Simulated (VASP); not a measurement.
# CoO with r2SCAN + rVV10: from relaxation to properties, part 4 of 9

Wanted: the relaxed cell of CoO and its properties. The start is a cell from a database of measured crystal structures.

VASP 6.6.1, plane waves and PAW; the level of theory is named at each step.

So far. Step 4 (Magnetic order: antiferromagnetic, q = (1/2, 1/2, 1/2)): The energy lies +10.8 meV an atom from the first pattern. The run ends antiferromagnetic with a largest moment of 2.59 μB, and the mesh shows no gap.

**5. Magnetic order: antiferromagnetic, q = (1/2, 0, 0)**

Level of this step: r2SCAN with rVV10, spin-polarised from an antiferromagnetic start; plane waves and PAW (Co, O) (VASP).

Next, a pattern with opposite moments, which needs a doubled cell; q is given in the reciprocal vectors of the primitive cell.

File INCAR:

```
SYSTEM = CoO
PREC = Accurate
ENCUT = 520
EDIFF = 1E-06
NELM = 100
ISMEAR = 0
SIGMA = 0.05
LREAL = .FALSE.
ALGO = Normal
METAGGA = R2SCAN
LUSE_VDW = .TRUE.
IVDW_NL = 2
BPARAM = 11.95
CPARAM = 0.0093
LASPH = .TRUE.
NBANDS = 23
ISPIN = 2
MAGMOM = 2 -2 0 0
LMAXMIX = 4
LORBIT = 11
LWAVE = .FALSE.
LCHARG = .FALSE.
KPAR = 4
ISIF = 2
```

File POSCAR:

```
CoO
1.0
   -3.0160000000      3.0160000000      4.2144950754
    1.5080000000     -1.5080000000      2.1072475377
    1.5080000000      1.5080000000     -2.1072475377
Co O
2 2
Direct
    0.0000000000      0.0000000000      0.0000000000
    0.5000000000      0.0000000000      0.0000000000
    0.2500000000      0.5000000000      0.0000000000
    0.7500000000      0.5000000000      0.0000000000
```

File KPOINTS:

```
Automatic mesh
0
Gamma
10 10 10
0 0 0
```

Potentials, in the order of the species: Co and O (PBE family, release 64).

Command:

```
mpirun -np 4 vasp_std
```

The log of the run:

```text
[... set-up lines as in an earlier step ...]
 entering main loop
       N       E                     dE             d eps       ncg     rms          rms(c)
Total rVV10 correction in eV:      0.7198899    33.1235526
Total rVV10 correction in eV:      0.7198899    33.1235526
Total rVV10 correction in eV:      0.7198899    33.1235526
Total rVV10 correction in eV:      0.7198899    33.1235526
DAV:   1     0.228268010449E+03    0.22827E+03   -0.14431E+04 26208   0.164E+03
DAV:   2    -0.270616354737E+02   -0.25533E+03   -0.23260E+03 27512   0.357E+02
DAV:   3    -0.524084392281E+02   -0.25347E+02   -0.24273E+02 30746   0.132E+02
DAV:   4    -0.530192742036E+02   -0.61083E+00   -0.60860E+00 29585   0.213E+01
DAV:   5    -0.530424803298E+02   -0.23206E-01   -0.23203E-01 36617   0.375E+00    0.239E+01
Total rVV10 correction in eV:      0.7138323    33.1235538
Total rVV10 correction in eV:      0.7138323    33.1235538
Total rVV10 correction in eV:      0.7138323    33.1235538
Total rVV10 correction in eV:      0.7138323    33.1235538
DAV:   6    -0.431160390766E+02    0.99264E+01   -0.49499E+01 34535   0.118E+02    0.304E+01
Total rVV10 correction in eV:      0.7225621    33.1235535
Total rVV10 correction in eV:      0.7225621    33.1235535
Total rVV10 correction in eV:      0.7225621    33.1235535
Total rVV10 correction in eV:      0.7225621    33.1235535
DAV:   7    -0.414093238571E+02    0.17067E+01   -0.19447E+01 29720   0.808E+01    0.122E+01
Total rVV10 correction in eV:      0.7325084    33.1235537
Total rVV10 correction in eV:      0.7325084    33.1235537
Total rVV10 correction in eV:      0.7325084    33.1235537
Total rVV10 correction in eV:      0.7325084    33.1235537
DAV:   8    -0.415726610009E+02   -0.16334E+00   -0.17069E+00 29530   0.105E+01    0.657E+00
Total rVV10 correction in eV:      0.7431105    33.1235537
Total rVV10 correction in eV:      0.7431105    33.1235537
Total rVV10 correction in eV:      0.7431105    33.1235537
Total rVV10 correction in eV:      0.7431105    33.1235537
DAV:   9    -0.418675278230E+02   -0.29487E+00   -0.23068E+00 40954   0.151E+01    0.304E+00
Total rVV10 correction in eV:      0.7410036    33.1235537
Total rVV10 correction in eV:      0.7410036    33.1235537
Total rVV10 correction in eV:      0.7410036    33.1235537
Total rVV10 correction in eV:      0.7410036    33.1235537
DAV:  10    -0.419741286046E+02   -0.10660E+00   -0.24083E-01 38221   0.826E+00    0.189E+00
Total rVV10 correction in eV:      0.7411142    33.1235537
Total rVV10 correction in eV:      0.7411142    33.1235537
Total rVV10 correction in eV:      0.7411142    33.1235537
Total rVV10 correction in eV:      0.7411142    33.1235537
DAV:  11    -0.420423352806E+02   -0.68207E-01   -0.81543E-02 39577   0.484E+00    0.116E+00
Total rVV10 correction in eV:      0.7427895    33.1235537
Total rVV10 correction in eV:      0.7427895    33.1235537
Total rVV10 correction in eV:      0.7427895    33.1235537
Total rVV10 correction in eV:      0.7427895    33.1235537
DAV:  12    -0.420709858081E+02   -0.28651E-01   -0.21107E-02 39098   0.217E+00    0.700E-01
Total rVV10 correction in eV:      0.7430656    33.1235537
Total rVV10 correction in eV:      0.7430656    33.1235537
Total rVV10 correction in eV:      0.7430656    33.1235537
Total rVV10 correction in eV:      0.7430656    33.1235537
DAV:  13    -0.420759407065E+02   -0.49549E-02   -0.73440E-03 40590   0.121E+00    0.399E-01
Total rVV10 correction in eV:      0.7433019    33.1235537
Total rVV10 correction in eV:      0.7433019    33.1235537
Total rVV10 correction in eV:      0.7433019    33.1235537
Total rVV10 correction in eV:      0.7433019    33.1235537
DAV:  14    -0.420797712151E+02   -0.38305E-02   -0.55260E-03 38591   0.822E-01    0.146E-01
Total rVV10 correction in eV:      0.7434863    33.1235537
Total rVV10 correction in eV:      0.7434863    33.1235537
Total rVV10 correction in eV:      0.7434863    33.1235537
Total rVV10 correction in eV:      0.7434863    33.1235537
DAV:  15    -0.420801557972E+02   -0.38458E-03   -0.63794E-04 39366   0.357E-01    0.632E-02
Total rVV10 correction in eV:      0.7434382    33.1235537
Total rVV10 correction in eV:      0.7434382    33.1235537
Total rVV10 correction in eV:      0.7434382    33.1235537
Total rVV10 correction in eV:      0.7434382    33.1235537
DAV:  16    -0.420802121160E+02   -0.56319E-04   -0.94469E-05 38108   0.136E-01    0.395E-02
Total rVV10 correction in eV:      0.7434166    33.1235537
Total rVV10 correction in eV:      0.7434166    33.1235537
Total rVV10 correction in eV:      0.7434166    33.1235537
Total rVV10 correction in eV:      0.7434166    33.1235537
DAV:  17    -0.420802693548E+02   -0.57239E-04   -0.22148E-04 39673   0.106E-01    0.277E-02
Total rVV10 correction in eV:      0.7434327    33.1235537
Total rVV10 correction in eV:      0.7434327    33.1235537
Total rVV10 correction in eV:      0.7434327    33.1235537
Total rVV10 correction in eV:      0.7434327    33.1235537
DAV:  18    -0.420803390311E+02   -0.69676E-04   -0.41649E-04 37921   0.139E-01    0.263E-02
Total rVV10 correction in eV:      0.7434287    33.1235537
Total rVV10 correction in eV:      0.7434287    33.1235537
Total rVV10 correction in eV:      0.7434287    33.1235537
Total rVV10 correction in eV:      0.7434287    33.1235537
DAV:  19    -0.420803545260E+02   -0.15495E-04   -0.39381E-05 35559   0.472E-02    0.251E-02
Total rVV10 correction in eV:      0.7434188    33.1235537
Total rVV10 correction in eV:      0.7434188    33.1235537
Total rVV10 correction in eV:      0.7434188    33.1235537
Total rVV10 correction in eV:      0.7434188    33.1235537
DAV:  20    -0.420804097733E+02   -0.55247E-04   -0.88903E-04 39268   0.250E-01    0.193E-02
Total rVV10 correction in eV:      0.7434250    33.1235537
Total rVV10 correction in eV:      0.7434250    33.1235537
Total rVV10 correction in eV:      0.7434250    33.1235537
Total rVV10 correction in eV:      0.7434250    33.1235537
DAV:  21    -0.420804435367E+02   -0.33763E-04   -0.20505E-03 39425   0.390E-01    0.845E-03
Total rVV10 correction in eV:      0.7434383    33.1235537
Total rVV10 correction in eV:      0.7434383    33.1235537
Total rVV10 correction in eV:      0.7434383    33.1235537
Total rVV10 correction in eV:      0.7434383    33.1235537
DAV:  22    -0.420804553057E+02   -0.11769E-04   -0.12759E-04 40041   0.855E-02    0.464E-03
Total rVV10 correction in eV:      0.7434359    33.1235537
Total rVV10 correction in eV:      0.7434359    33.1235537
Total rVV10 correction in eV:      0.7434359    33.1235537
Total rVV10 correction in eV:      0.7434359    33.1235537
DAV:  23    -0.420804617626E+02   -0.64569E-05   -0.14127E-05 24510   0.379E-02    0.201E-03
Total rVV10 correction in eV:      0.7434351    33.1235537
Total rVV10 correction in eV:      0.7434351    33.1235537
Total rVV10 correction in eV:      0.7434351    33.1235537
Total rVV10 correction in eV:      0.7434351    33.1235537
DAV:  24    -0.420804618845E+02   -0.12185E-06   -0.17998E-06 13998   0.139E-02
Total rVV10 correction in eV:      0.7434311    33.1235537
Total rVV10 correction in eV:      0.7434311    33.1235537
Total rVV10 correction in eV:      0.7434311    33.1235537
Total rVV10 correction in eV:      0.7434311    33.1235537
Total rVV10 correction in eV:      0.7434333    33.1235537
Total rVV10 correction in eV:      0.7434333    33.1235537
Total rVV10 correction in eV:      0.7434333    33.1235537
Total rVV10 correction in eV:      0.7434333    33.1235537
   1 F= -.42080462E+02 E0= -.42080462E+02  d E =-.317940E-19  mag=    -0.0000
```

Run time: 5.6 min. Hardware: 4 MPI ranks of Intel Xeon 6975P-C (Granite Rapids), shared host; peak memory 2.3 GiB.

OUTCAR, selected parts (step 5):

```text
   k-points           NKPTS =    282   k-points in BZ     NKDIM =    282   number of bands    NBANDS=     23

   ENCUT  =  520.0 eV  38.22 Ry    6.18 a.u.  11.15  5.57  5.57*2*pi/ulx,y,z

   NELECT =      30.0000    total number of electrons

 E-fermi :   8.0806

 spin component 1
 k-point     1 :       0.0000    0.0000    0.0000
  band No.  band energies     occupation
    ...
     11       5.1309      1.00000
     12       5.8525      1.00000
     13       5.8791      1.00000
     14       6.8616      1.00000
     15       6.8825      1.00000
     16       8.8531      0.00000
     17       9.6510      0.00000
     18      10.6455      0.00000
     19      10.6825      0.00000
     20      13.5919      0.00000
    ...

 k-point     2 :       0.1000    0.0000    0.0000
  band No.  band energies     occupation
    ...
     11       5.1391      1.00000
     12       6.0041      1.00000
     13       6.0294      1.00000
     14       6.8514      1.00000
     15       6.8716      1.00000
     16       8.8343      0.00000
     17       9.8391      0.00000
     18      10.6212      0.00000
     19      10.6568      0.00000
     20      13.5860      0.00000
    ...

  Total       -1.0889017     -1.2751708     -0.7929999      0.0000000     -0.0630729      0.0000000
  in kB      -45.5083448    -53.2930688    -33.1417556      0.0000000     -2.6359977      0.0000000
  external PRESSURE =     -43.9810564 kB  Pullay stress =       0.0000000 kB

 POSITION                                       TOTAL-FORCE (eV/Angst)
 -----------------------------------------------------------------------------------
      0.00000      0.00000      0.00000        -0.000000      0.000000     -0.000000
     -1.50800      1.50800      2.10725         0.000000     -0.000000      0.000000
      0.00000      0.00000      2.10725        -0.000000     -0.000000     -0.000000
     -1.50800      1.50800      4.21450        -0.000000      0.000000     -0.000000
 -----------------------------------------------------------------------------------
    total drift:                                0.000000      0.000000     -0.000000

  FREE ENERGIE OF THE ION-ELECTRON SYSTEM (eV)
  ---------------------------------------------------
  free  energy   TOTEN  =       -42.0804618845 eV

  energy  without entropy=      -42.0804618845  energy(sigma->0) =      -42.08046188

 magnetization (x)
# of ion       s       p       d       tot
------------------------------------------
    1        0.009   0.004   2.577   2.589
    2       -0.009  -0.004  -2.577  -2.589
    3        0.000   0.000   0.000   0.000
    4        0.000   0.000   0.000   0.000
--------------------------------------------------
tot          0.000   0.000   0.000   0.000

[... 15 further parts left out ...]
```

The gap is read on the k-mesh alone, so it is an upper bound where the band edges lie off the mesh. At this level the cell is under a tension of 4.4 GPa, so at these settings it is away from equilibrium.

This step gave:

```yaml
irreducible_k_points: 282
symmetry_operations: 4
free_energy_toten: -42.08 eV
fermi_energy: 8.081 eV
pressure: -4.398 GPa
metallic: no
valence_top_at_k: 0, 0.5, 0.5
conduction_bottom_at_k: 0.5, 0, 0
least_direct_gap_at_k: 0, -0.4, 0.4
gap_on_the_k_mesh: 0.8454 eV
least_direct_gap_on_the_k_mesh: 1.403 eV
```

Spin moment in the PAW sphere by atom:

| atom | spin moment in the PAW sphere (μB) |
| --- | --- |
| Co1 | 2.59 |
| Co2 | -2.59 |
| O3 | 0.00 |
| O4 | 0.00 |

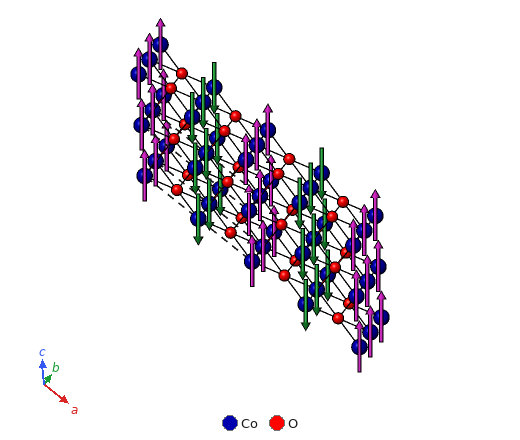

Spin moment in the PAW sphere as arrows, the longest 2.59 μB. Up and down stand for the sign. Arrows give size and sign along the axis of quantisation, drawn up and down the page. The two directions have two colours. 2×2×2 cells are drawn. Some periodic images of atoms are drawn too.

The energy lies -151.1 meV an atom from the first pattern. The run ends antiferromagnetic with a largest moment of 2.59 μB, and the mesh shows a gap of 0.85 eV.

**6. The orders side by side**

This step: collinear orders at r2SCAN; plane waves and PAW (VASP 6.6.1).

This step runs nothing: it gathers the runs above.

Patterns, by row:

| start | atoms | energy less that of the first (meV/atom) | largest site moment (μB) | end state |
| --- | --- | --- | --- | --- |
| ferromagnetic | 2 | 0 | 2.7 | ferromagnetic |
| antiferromagnetic, q = (0, 0, 1/2) | 4 | -1.7 | 2.62 | antiferromagnetic |
| antiferromagnetic, q = (1/2, 1/2, 1/2) | 4 | 10.8 | 2.59 | antiferromagnetic |
| antiferromagnetic, q = (1/2, 0, 0) | 4 | -151.1 | 2.59 | antiferromagnetic |

The session goes on in the lowest magnetic state found: antiferromagnetic, q = (1/2, 0, 0). The next one lies 149.4 meV an atom higher.

[end of part 4 of 9]

[Lines on the potential files, build, host, timing and source positions are cut from VASP's logs without a mark.]

[Logs are printed without paths, hosts, clocks, repeated set-up lines and the standing remarks that a program may print on its own settings, such as how far it seeks lower states.]

[Hosts, paths, dates, database ids (printed as entryN), source tags and the programs' standing remarks are cut or masked in the printed files.]

[A measured line is paired with the nearest computed mode of its activity, which favours agreement.]

[In band tables of VASP the shares of atoms and orbitals are scaled to a sum of 1 inside the atoms' spheres.]
